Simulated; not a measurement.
System: MgZnO2, space group P4/mmm (No. 123), 4 atoms in the cell, hydrostatic strain +1.3%.

```yaml
crystal:
  lattice:
    - [3.03771, 0.00000, 0.00000]
    - [0.00000, 3.03771, 0.00000]
    - [0.00000, 0.00000, 4.28824]
  atoms:
    - { symbol: Mg, position: [0.00000, 0.00000, 0.00000] }
    - { symbol: O, position: [0.00000, 0.00000, 0.50000] }
    - { symbol: Zn, position: [0.50000, 0.50000, 0.50000] }
    - { symbol: O, position: [0.50000, 0.50000, 0.00000] }
```

Level of theory: DFT, HSE06, plane waves, PAW, no spin polarisation, 6×6×4 k mesh.

Predict the main features of the density of states.

There is a gap; over the k points computed it is 3.26 eV (indirect; the smallest direct gap is 4.34 eV). The upper group of valence states starts about 7.4 eV under the valence-band top (which lies at −1.6 eV on this axis), with a gap beneath it; it holds about 22 electrons a cell. Within the window shown, the tallest peak of the filled states lies 6.2 eV under the valence-band top, at about 9.4 states per eV and cell.

The cell is at −6 GPa in this functional.

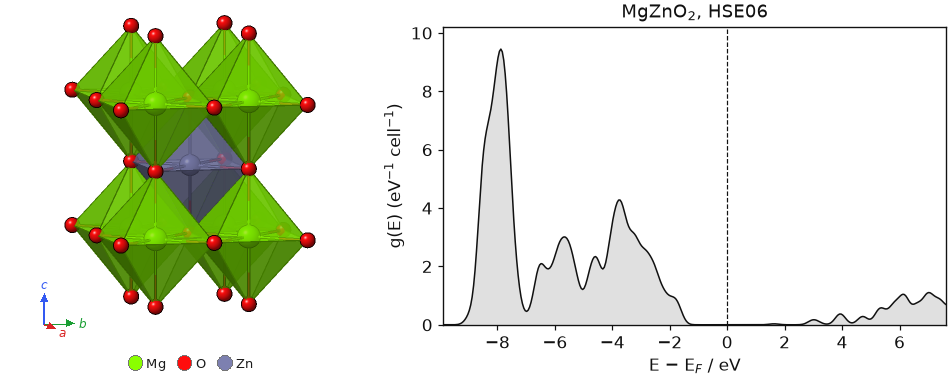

Density of states, beside the structure. Energies are counted from the Fermi level, put mid-gap where there is a gap. The curve is built from the levels of the k mesh with Gaussians 0.4 eV wide, which also blur the band edges.

The HSE06 single point behind this (4 atoms in its input) took 23 s of wall time on 4 threads of Arm Neoverse V2. Launch command: `dft run input.yaml --threads 4 --pin off --max-ram 3686MiB --backend cpu --events-out ev --progress --plain --runs-dir out`. The host was shared with other jobs. The program was a development build.
